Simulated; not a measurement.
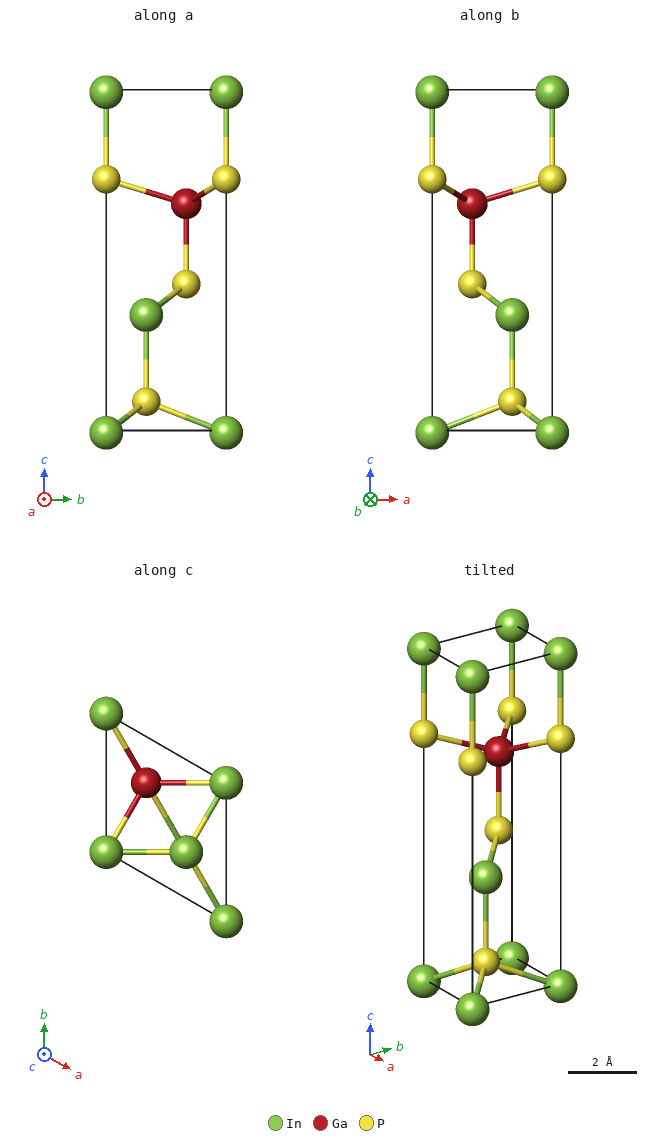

Figure: ball-and-stick view along the a axis, along the b axis, along the c axis and slightly off an axis. The conventional unit cell is outlined; an atom on or near a face, edge or corner is repeated at each equivalent position.

Lattice parameters: a = 4.1073 Å, b = 4.1073 Å, c = 10.0979 Å, α = 90.000°, β = 90.000°, γ = 120.000°.

Put the structure into a CIF with its space group and independent sites, with free fractional coordinates to two decimals.

Answer.
```cif
data_structure
_symmetry_space_group_name_H-M 'P 3 m 1'
_symmetry_Int_Tables_number 156
_cell_length_a 4.1073
_cell_length_b 4.1073
_cell_length_c 10.0979
_cell_angle_alpha 90.000
_cell_angle_beta 90.000
_cell_angle_gamma 120.000
_cell_volume 147.53
loop_
_atom_site_label
_atom_site_type_symbol
_atom_site_symmetry_multiplicity
_atom_site_Wyckoff_symbol
_atom_site_fract_x
_atom_site_fract_y
_atom_site_fract_z
_atom_site_occupancy
In1 In 1 a 0.00 0.00 0.99 1
In2 In 1 c 0.6667 0.3333 0.34 1
Ga1 Ga 1 b 0.3333 0.6667 0.67 1
P1 P 1 a 0.00 0.00 0.74 1
P2 P 1 b 0.3333 0.6667 0.43 1
P3 P 1 c 0.6667 0.3333 0.08 1
```

Provenance: a structure type filled with these elements by a generator (whether the compound takes this form wasn't checked). Earlier steps of the study may have refined or changed the cell and positions. It was run through an electronic-structure code as a DFT input.

Cost: the PBE single point behind this (6 atoms in its input) needed 4.2 min of wall time on one thread of Arm Neoverse V2, with a peak memory of 0.92 GiB. The command was `dft run input.yaml --threads 1 --pin off --max-ram 2560MiB --backend cpu --events-out ev --progress --plain --runs-dir out`. The host was shared with other jobs. The program was a development build.
